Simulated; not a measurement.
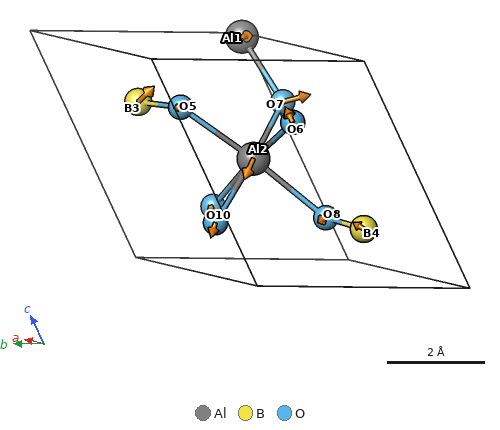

A relaxation of crystalline AlBO$_{3}$ (a generated structure, set up in P1). The starting structure is drawn; orange arrows show the displacements (the part carried along by the change of the cell is left out), magnified 5 times.

The picture is a ball-and-stick view of the cell of the calculation, reduced to other axes, seen from a free direction. Lengths and directions refer to the drawn axes.

The start is a swapped structure.

Computed with DFT, PAW plane waves, PBEsol. (plane-wave cutoff 420 eV; k-point mesh 5 × 5 × 4; occupations fermi dirac; smearing width 0.1 eV; mesh shifted by (0.5, 0.5, 0.5); no spin polarisation; cell and atoms relaxed; at most 80 steps)

### What did the optimiser do to the structure, and how much energy did it gain?

Over 5 accepted moves (7 points after the start) the energy falls by 90.2 meV per atom. Largest force component: 3.4 eV/Å at the start, 0.00096 eV/Å at the end. The pressure goes from 11.58 to 0.02 GPa. The SCF was repeated twice at an unchanged geometry on a basis and grid sized afresh for the cell, which shifted the energy by 2.3 meV per atom at most. An O atom moves most relative to the cell: 0.13 Å along [−1 −3 1]. By element the largest moves are O 0.13 Å, B 0.12 Å, Al 0.11 Å. The drawn cell changes as follows: a 4.409 → 4.475 Å (+1.5 %), b 4.412 → 4.475 Å (+1.4 %), c 5.190 → 5.257 Å (+1.3 %), α 65.0° → 64.8°, β 64.9° → 64.8°, γ 60.1° → 60.0°; the volume changes by +4.0 %. Among the contacts that change: Al–O 1.747 → 1.927 Å, B–O 1.480 → 1.382 Å, Al–O 1.846 → 1.927 Å, B–O 1.321 → 1.382 Å. Among the angles between lasting bonds that change: O–Al–O 171.8° → 180.0°, O–Al–O 96.5° → 88.3°, Al–O–B 108.8° → 116.4°. The space group (tolerance 0.01 Å) goes from P1 (No. 1) to R-3c (No. 167). The run took 68 s on 2 threads of Arm Neoverse V1, on a shared host, peak memory 0.39 GiB.
